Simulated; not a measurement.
# Mending a single-point calculation on LuSb

System: LuSb (4 atoms in the cell).
Method of run 1: DFT, PBE, plane waves, PAW.

The structure was built on a prototype by a generator. The geometry comes from this level: r2SCAN. Text and figures count atoms from 1; the logs count them from 0 in places.

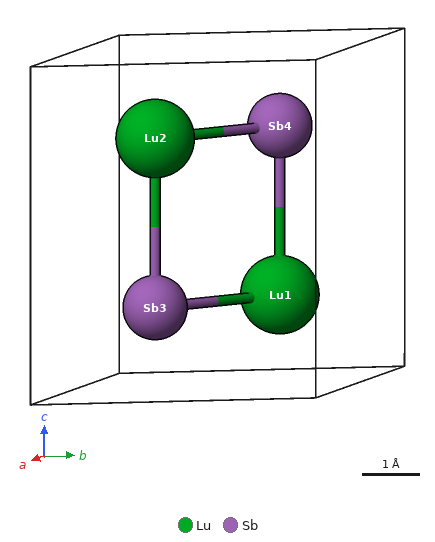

The input geometry (ball-and-stick view of the cell of the calculation, seen slightly off an axis; atoms are numbered from 1 in the order of the input). An atom can appear more than once, as a periodic image.

## Input file, run 1
```yaml
crystal:
  lattice:
    - [5.1590421044, 0.0, 0.0]
    - [-2.5795210522, 4.4678615216, 0.0]
    - [0.0, 0.0, 6.0160173473]
  atoms:
    - { symbol: Lu, position: [0.3333333333, 0.6666666667, 0.25] }
    - { symbol: Lu, position: [0.6666666667, 0.3333333333, 0.75] }
    - { symbol: Sb, position: [0.6666666667, 0.3333333333, 0.25] }
    - { symbol: Sb, position: [0.3333333333, 0.6666666667, 0.75] }
kpoints:
  mp_grid: { grid: [6, 6, 4] }
hamiltonian:
  xc: pbe
scf:
  occupations: { method: fermi_dirac, width: 0.02 }
  n_extra_bands: 0
output:
  forces: true
  stress: true
  eigenvalues: true
```

Command:
```bash
dft run input.yaml --threads 4 --pin off --max-ram 3686MiB --backend cpu --events-out ev --progress --plain --runs-dir out
```

Hardware: 4 threads of Arm Neoverse N1, 112 GiB of memory available, shared host.

## Output (run 1)
```
Error: inconsistent input (scf.n_extra_bands, scf.occupations.method): n_bands = 40 leaves no empty band above the 40 bands per channel that the deck's 80 electrons occupy, and the occupations search for the Fermi level (a smearing at a finite width, or tetrahedra): a level found among occupied bands alone can fill a metal as an insulator; raise scf.n_extra_bands until at least 41 bands are solved (omitted, it auto-derives to 48) (see scf.n_extra_bands in the input reference)
```

> What should be changed in this input?

Settings chosen away from the usual ones: scf.n_extra_bands = 0. The program refused the input: “inconsistent input (scf.n_extra_bands, scf.occupations.method): n_bands = 40 leaves no empty band above the 40 bands per channel that the deck's 80 electrons occupy, and the occupations search for the Fermi level (a smearing at a finite width, or tetrahedra): a level found among occupied bands alone can fill a metal as an insulator …”

A run of the same system that converges differs from this input as follows (lines with − go, lines with + come):
```diff
-  n_extra_bands: 0
+  n_extra_bands: 5
```

## Output, shortened to warnings, some set-up lines, iterations and results (run 2)
```
Basis set: ecut = 420 eV, 2679 PW (Γ), exchange–correlation on 72×72×90 points (8 copies of the dense FFT grid, shifted against one another)
Symmetry: 24 space group operations
k-points: 21 of 144
Initial density: superposition of atomic densities (neutral atoms: chi_scale 0, normalization atom), corrected by the library's trained network
[...]
SCF iter   1: F=—  HF=-42436.908712 eV  |F-HF|=—  |Δ(HF+E_count)|=         —  Δρ=1.32e-3  dr2=2.46e-3  ethr=1.77e-3  ⟨swp⟩=7.7  Hψ=4069  notcnv=0
SCF iter   2: F=—  HF=-42436.904737 eV  |F-HF|=—  |Δ(HF+E_count)|=   3.98e-3  Δρ=8.72e-4  dr2=1.40e-3  ethr=3.07e-6  ⟨swp⟩=3.4  Hψ=2997  notcnv=0  defer=16
SCF iter   3: F=—  HF=-42436.904994 eV  |F-HF|=—  |Δ(HF+E_count)|=   2.57e-4  Δρ=5.43e-4  dr2=4.36e-4  ethr=1.75e-6  ⟨swp⟩=3.0  Hψ=1995  notcnv=0  defer=16
SCF iter   4: F=—  HF=-42436.904993 eV  |F-HF|=—  |Δ(HF+E_count)|=   8.26e-7  Δρ=1.50e-4  dr2=4.22e-5  ethr=5.45e-7  ⟨swp⟩=2.7  Hψ=2074  notcnv=0  defer=16
SCF iter   5: F=—  HF=-42436.905008 eV  |F-HF|=—  |Δ(HF+E_count)|=   1.55e-5  Δρ=9.31e-5  dr2=1.40e-5  ethr=5.27e-8  ⟨swp⟩=2.0  Hψ=1464  notcnv=0  defer=16
SCF iter   6: F=—  HF=-42436.905021 eV  |F-HF|=—  |Δ(HF+E_count)|=   1.24e-5  Δρ=2.58e-5  dr2=1.44e-6  ethr=1.75e-8  ⟨swp⟩=2.0  Hψ=1533  notcnv=0  defer=16
SCF iter   7: F=—  HF=-42436.905023 eV  |F-HF|=—  |Δ(HF+E_count)|=   2.34e-6  Δρ=9.74e-6  dr2=1.17e-7  ethr=1.80e-9  ⟨swp⟩=2.1  Hψ=1739  notcnv=0  defer=16
SCF iter   8: F=-42436.905023 eV  HF=-42436.905023 eV  |F-HF|=1.09e-8  |Δ(HF+E_count)|=   2.41e-7  Δρ=2.44e-6  dr2=5.55e-9  ethr=1.25e-10  ⟨swp⟩=11.0  Hψ=5950  notcnv=0
SCF 1 converged in 8 iterations: F = -42436.905023 eV  dr2 = 5.55e-9
SCF converged after 8 iterations
Free energy (F): -42436.905023 eV
Harris-Foulkes:  -42436.905023 eV  (|F-HF|=1.09e-8)
Internal energy: -42436.904623 eV  (E = F + TS)
E sigma→0 (E₀):  -42436.904823 eV
Entropy (-TS):   -0.000401 eV (-0.100 meV/atom)
Fermi energy:    9.403358 eV
--- Per-component energies (eV) ---
  E_band       = -580.586794
  E_kinetic    = 1251.174125
  E_local      = -19406.444070  (includes V_loc(G=0)·N_el)
  E_nonlocal   = 1880.159301
  E_hartree    = 8346.441458
  E_xc         = -713.341559
  E_vxc        = -709.338672  (∫ρ·V_xc dr)
  E_paw        = -23902.255326  (= ΣΔE_a)
  E_vpaw       = -289.021901  (= ΣTr[D̂ρ^β])
  E_aug_tail   = 0.000064  (compensation charges beyond the density's cutoff)
  E_ewald      = -9892.638615
  E_smearing   = -0.000401  (= −TS)
  E_closure    = -0.000000  (closes the sum)
  Σ components = -42436.905023   (vs F -42436.905023, Δ=0.00e0)
--- Forces (eV/Å), atoms counted from 1 ---
  atom   1  Lu     0.00000000    -0.00000000     0.00000000
  atom   2  Lu     0.00000000     0.00000000     0.00000000
  atom   3  Sb    -0.00000000     0.00000000     0.00000000
  atom   4  Sb     0.00000000    -0.00000000     0.00000000
  max |Σ_I F_I| component: 1.85e-17 eV/Å
--- Stress (GPa, compression-positive) ---
        0.737878       0.000000       0.000000
        0.000000       0.737878       0.000000
        0.000000       0.000000       0.645607
  P = ⅓ Tr σ = 0.7071 GPa (7.071 kbar)
```

## The two runs side by side

| quantity | run 1 | run 2 |
| --- | --- | --- |
| outcome | refused | converged |
| free energy per atom (eV) | – | −10609.2263 |
| gap on the mesh (eV) | – | 0.00 |
| pressure (GPa) | – | 0.71 |
| volume per atom (Å³) | – | 34.67 |
| largest force (eV/Å) | – | 0.000 |
| SCF iterations | – | 8 |
| irreducible k-points | – | 21 |
| plane waves at Γ | – | 2679 |
